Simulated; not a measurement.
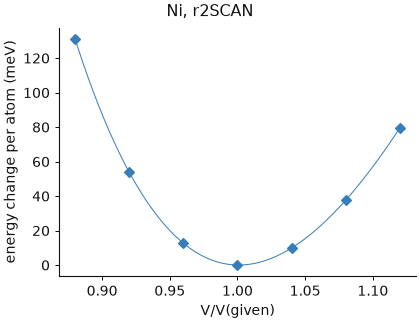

The picture above shows the energy change per atom against V/V(given) for Ni, space group P6/mmm (No. 191).

Starting cell:
```yaml
crystal:
  lattice:
    - [3.93604, 0.00000, 0.00000]
    - [-1.96802, 3.40871, 0.00000]
    - [0.00000, 0.00000, 2.39499]
  atoms:
    - { symbol: Ni, position: [0.00000, 0.00000, 0.00000] }
    - { symbol: Ni, position: [0.33333, 0.66667, 0.50000] }
    - { symbol: Ni, position: [0.66667, 0.33333, 0.50000] }
```

Calculation: plane-wave DFT, scalar-relativistic PAW made under PBE with cores redone for the functional, no dispersion; the given relaxed cell is scaled uniformly, energy at zero smearing counts from the unscaled cell, pressure at the given Fermi-Dirac smearing is positive in compression. Level: r2SCAN, spin-polarised. The state reached is ferromagnetic.

wave cutoff 500 eV; smearing width 0.05 eV; k mesh 10×10×15.

V(given) is 10.71 Å³/atom.

From this curve and the settings, what does the calculation give for the pressure and largest site moment at the same points?

The pressure falls from 36.75 GPa at V/V(given) 0.88 to −17.80 GPa at 1.12, and changes sign near 1.00. The largest site moment rises from 0.74 μB at V/V(given) 0.88 to 0.84 μB at 1.12.

```json
{"V/V(given)": "0.88", "pressure (GPa)": "36.75", "largest site moment (μB)": "0.74"}
{"V/V(given)": "0.92", "pressure (GPa)": "21.63", "largest site moment (μB)": "0.76"}
{"V/V(given)": "0.96", "pressure (GPa)": "9.67", "largest site moment (μB)": "0.78"}
{"V/V(given)": "1.00", "pressure (GPa)": "0.19", "largest site moment (μB)": "0.79"}
{"V/V(given)": "1.04", "pressure (GPa)": "-7.31", "largest site moment (μB)": "0.80"}
{"V/V(given)": "1.08", "pressure (GPa)": "-13.20", "largest site moment (μB)": "0.81"}
{"V/V(given)": "1.12", "pressure (GPa)": "-17.80", "largest site moment (μB)": "0.84"}
```

Keep in mind: search for a lower magnetic state is off.

Run times: 7 timed runs behind this (r2SCAN equation of state; inputs of 3 atoms) needed 84 s to 2.3 min of wall time each (median 1.7 min), on one thread of Intel Xeon Platinum 8259CL (Skylake/Cascade Lake). Launch command: `dft run input.yaml --threads 1 --pin off --max-ram 3584MiB --backend cpu --events-out ev --progress --plain --runs-dir out`. The hosts were shared, and the program was a development build.
